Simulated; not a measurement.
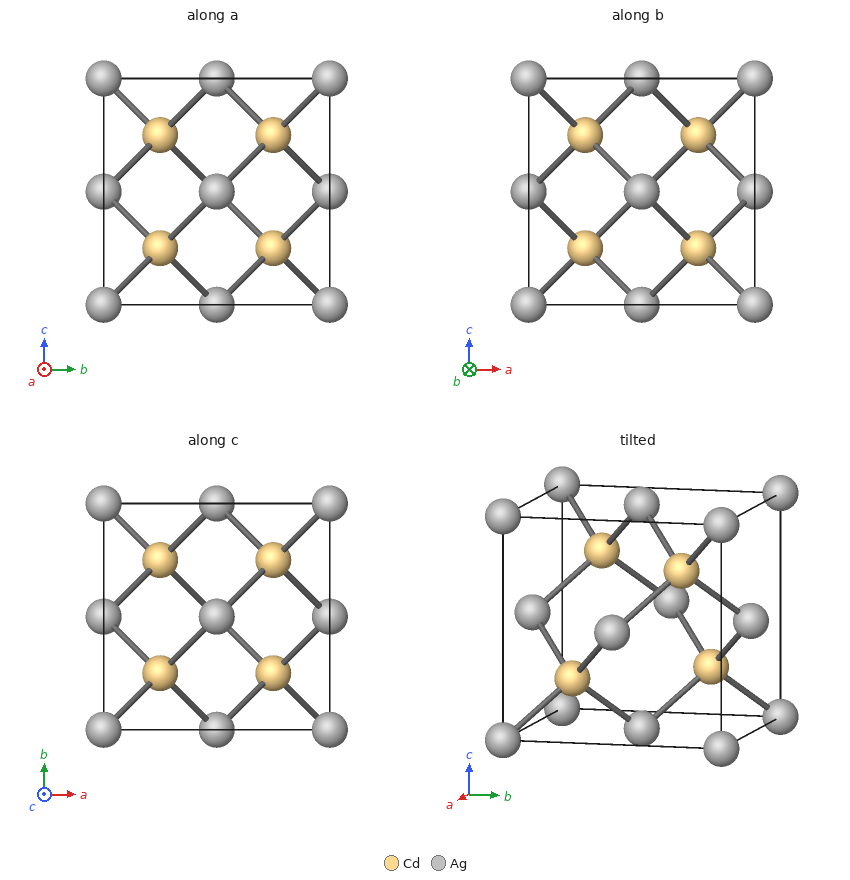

An orthographic ball-and-stick view of the structure, along the a axis, along the b axis, along the c axis and slightly off an axis. The lines enclose the conventional unit cell; boundary atoms appear with their images.

Lattice parameters: a = 6.371 Å, b = 6.371 Å, c = 6.371 Å, α = 90.00°, β = 90.00°, γ = 90.00°. Put a along x and b in the xy plane.

> From the views, write a POSCAR file.

```
Cd Ag
1.0
     6.371    0.000    0.000
     0.000    6.371    0.000
     0.000    0.000    6.371
Cd Ag
4 4
Direct
  0.2500 0.2500 0.7500
  0.2500 0.7500 0.2500
  0.7500 0.2500 0.2500
  0.7500 0.7500 0.7500
  0.0000 0.0000 0.0000
  0.0000 0.5000 0.5000
  0.5000 0.0000 0.5000
  0.5000 0.5000 0.0000
```

It goes back to a structure type filled with these elements by a generator (whether the compound takes this form wasn't checked). Atoms and cell were optimised with the program, DFT PBE, scalar-relativistic, plane waves, PAW.

Cost: the PBE cell relaxation behind this (2 atoms in its input) took 76 s (wall time) on one thread of Arm Neoverse N1, with a peak memory of 0.51 GiB. The host was shared, and the program was a development build.
